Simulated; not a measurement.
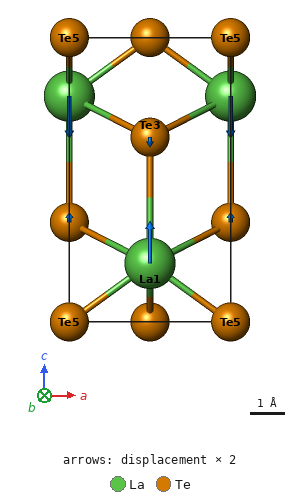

A relaxation of crystalline LaTe₂ (a generated structure, set up in P4/nmm) (coarse preliminary run). The starting structure is drawn; blue arrows show the displacements (the part carried along by the change of the cell is left out), magnified 2 times.

A ball-and-stick model of the cell of the calculation, seen along the b axis.

Method: DFT PBE, scalar-relativistic, plane waves, PAW. Set-up: plane-wave cutoff 420 eV; k-point mesh 4 × 4 × 4; occupations gaussian; smearing width 0.1 eV; no spin polarisation; cell and atoms relaxed; force threshold 0.05 eV/Å; at most 80 steps.

Question: Which element moves most?

Answer: Lanthanum: up to 0.64 Å, against 0.16 Å for tellurium.

Question: What happened in the run?

Answer: The largest moves relative to the cell, 0.64 Å, are those of La atoms. By element the largest moves are La 0.64 Å, Te 0.16 Å. Cell: a = b 4.779 → 4.554 Å (−4.7 %), c 8.425 → 9.315 Å (+10.6 %). Volume +0.4 %. Near-neighbour distances that change, for instance: La–Te 2.952 → 3.422 Å, La–Te 3.740 → 3.341 Å, La–Te 3.592 → 3.334 Å. Bond angles that change, for instance: La–Te–La 108.1° → 83.4°, La–Te–La 110.2° → 123.9°, La–Te–La 140.4° → 149.9°. The space group stays P4/nmm (No. 129). After 6 accepted moves (7 points after the start) the energy has fallen by 537 meV per atom. The largest force component goes from 4.4 to 0.0075 eV/Å. Pressure: 7.76 GPa at the start and 0.05 GPa at the end. The SCF was repeated once at an unchanged geometry on a basis and grid sized afresh for the cell, which shifted the energy by 0.2 meV per atom at most. Cost: 6.4 s on 8 threads of AMD EPYC 9R45 96-Core Processor (Zen 5), with other jobs on the host, peak memory 0.93 GiB.
